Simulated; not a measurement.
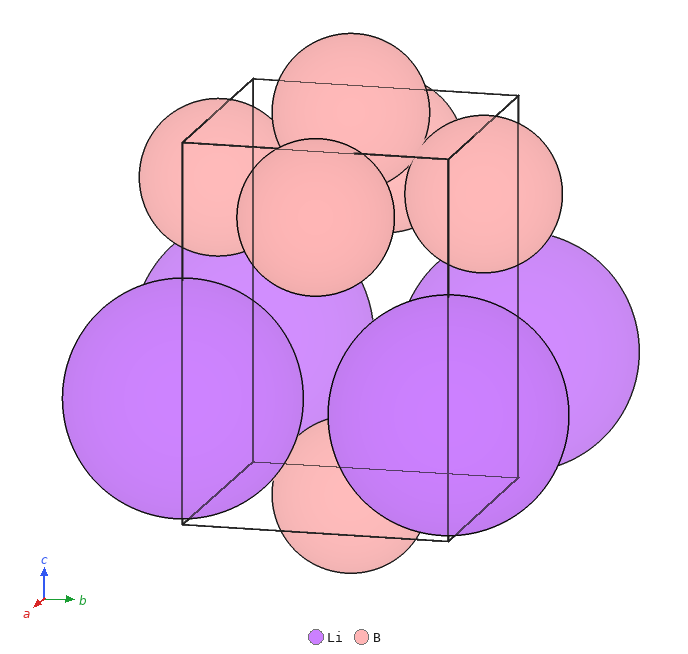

View slightly off an axis, drawn as a space-filling model. The outline marks the conventional unit cell. Cell: a = 2.90 Å, b = 2.90 Å, c = 4.16 Å, α = 90.00°, β = 90.00°, γ = 90.00°.

The structure comes from a structure type filled with these elements by a generator (whether the compound takes this form wasn't checked). Earlier steps of the study may have refined or changed the cell and positions. It went into a calculation with the program.

Q: What structure is drawn here?

A: This is LiB3. The structure has P4mm (No. 99) symmetry and a primitive tetragonal lattice. It has 4 atoms to the cell (1 Li, 3 B). The Li atoms are each bonded to twelve B at about 2.4 to 2.6 Å. B takes two kinds of site: 2c with four Li and two B (about 2.5 Å to Li, 1.7 Å to B); 1b with four Li and four B (about 2.4 Å to Li, 1.7 Å to B).

Results below were computed with DFT PBE, scalar-relativistic, plane waves, PAW; the settings were plane waves up to 420 eV, a 16×16×12 sampling of the Brillouin zone, Gaussian smearing of 0.1 eV, no spin polarisation.

Q: Is the electronic structure metallic or gapped?

A: No gap: in this calculation bands cross the Fermi level.

Q: State the Bader charges by element.

A: Li +0.84 e; B -0.85 to 0.00 e.

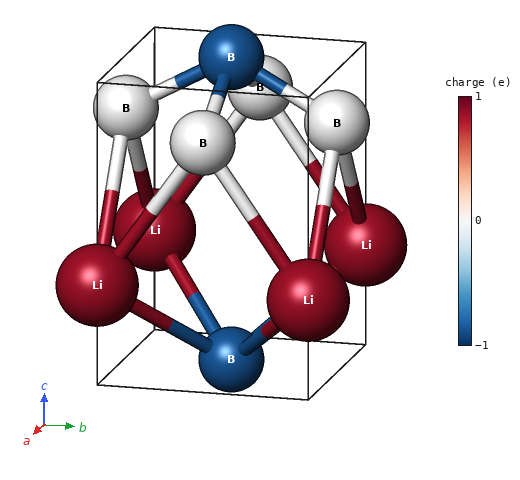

The atoms coloured by those charges. The run's cell of 4 atoms is drawn.

Q: Has the structure come to rest?

A: Yes. The largest force is 0.01 eV/Å. The pressure is 0.0 GPa, close to zero.

Cost: the PBE single point behind this (4 atoms in its input) needed 55 s of wall time on one thread of Intel Xeon 6975P-C (Granite Rapids), with a peak memory of 0.49 GiB. Launch command: `dft run input.yaml --threads 1 --pin off --max-ram 2048MiB --backend cpu --events-out ev --progress --plain --runs-dir out`. The host was shared with other jobs. The program was a development build.
